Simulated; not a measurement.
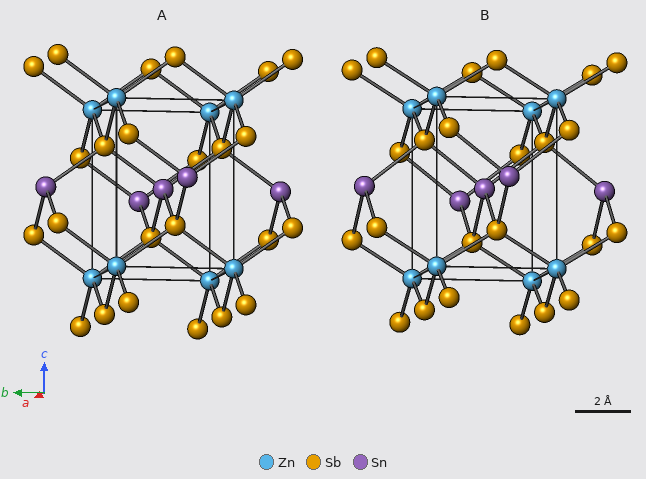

Two geometries of crystalline ZnSnSb2 (a generated structure, set up in P-4m2), drawn at one scale. One is the start of a relaxation, the other its converged end. The picture is a ball-and-stick view of the cell of the calculation, seen from a free direction.

Level of theory: DFT, PBEsol, plane waves, PAW. (plane-wave cutoff 420 eV; k-point mesh 6 × 6 × 4; occupations fermi dirac; smearing width 0.03 eV; no spin polarisation; cell and atoms relaxed; force threshold 0.01 eV/Å; at most 120 steps)

**Which geometry has the lower energy?**

Structure B is the relaxed one. After 3 accepted moves (4 points after the start) the energy has fallen by 109 meV per atom. Largest force component: 2.1 eV/Å at the start, 0.0066 eV/Å at the end. Pressure: 4.58 GPa at the start and 0.01 GPa at the end. At 1 point the geometry stayed and the basis and grid were re-selected for the new cell (energy shift of 0.4 meV per atom at most each time). The largest moves relative to the cell, 0.18 Å, are those of Sb atoms. Zn and Sn stay in place. The volume changes by +5.5 %, with a = b 4.365 → 4.466 Å (+2.3 %), c 6.173 → 6.222 Å (+0.8 %). Near-neighbour distances that change, for instance: Sb–Sn 2.673 → 2.830 Å, Sb–Zn 2.673 → 2.621 Å. Among the angles between lasting bonds that change: Zn–Sb–Zn 109.5° → 116.9°, Sb–Zn–Sb 109.5° → 116.9°, Sn–Sb–Sn 109.5° → 104.2°. The space group stays P-4m2 (No. 115). The run took 57 s on 2 threads of Intel(R) Xeon(R) Processor @ 2.50GHz (Skylake/Cascade Lake) (shared host), peak memory 0.47 GiB.
